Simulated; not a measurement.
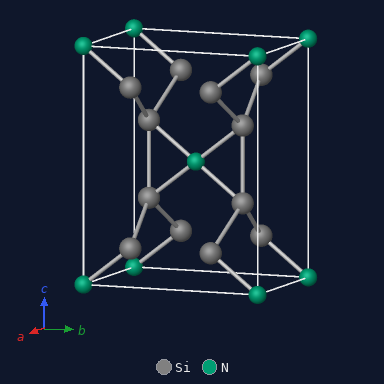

A ball-and-stick rendering, viewed slightly off an axis. The frame is the conventional unit cell; atoms at its boundary are shown with their periodic copies. Cell: a = 3.98 Å, b = 5.67 Å, c = 7.26 Å, α = 90.00°, β = 90.00°, γ = 90.00°.

Its origin is a structure type filled with these elements by a generator (whether the compound takes this form wasn't checked). Earlier steps of the study may have refined or changed the cell and positions. The program was used for an electronic-structure calculation on it.

In words:

The stoichiometry is Si₄N. Space group: Immm (No. 71). Lattice: body-centred orthorhombic. With Z = 2, the cell contains 8 Si, 2 N. By contacts within bonding range, the coordination numbers are Si 4 and N 4.

Theory: DFT PBE, scalar-relativistic, plane waves, PAW. Numerical settings: a kinetic-energy cutoff of 420 eV, k-points about 0.16 Å⁻¹ apart, Gaussian smearing of 0.1 eV, no spin polarisation.

Classify it as metallic or gapped, with the value.

No gap: in this calculation bands cross the Fermi level.

What Bader charges do the atoms carry?

Si +0.54 e; N -2.17 e.

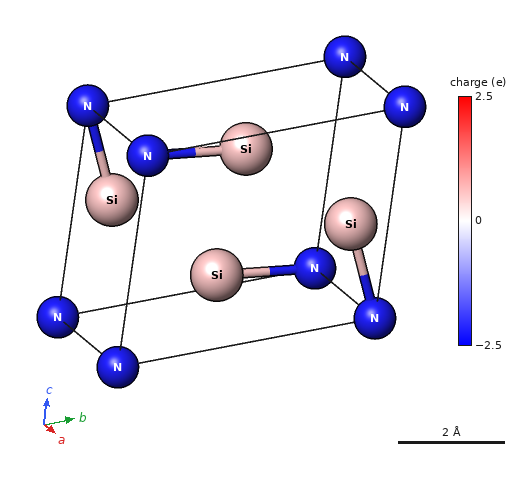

The atoms coloured by those charges. The run's cell of 5 atoms is drawn in a reduced setting, so axes and origin can differ from the first picture.

Can this geometry be taken as optimised?

Yes. All forces vanish to within 0.01 eV/Å. The pressure is 0.0 GPa, close to zero.

The PBE single point behind this (5 atoms in its input) took 3.1 min (wall time) on one thread of Intel Xeon at 2.7 GHz, with a peak memory of 0.86 GiB. Command: `dft run input.yaml --threads 1 --pin off --max-ram 2560MiB --backend cpu --events-out ev --progress --plain --runs-dir out`. The host was shared with other jobs. The program was a development build.
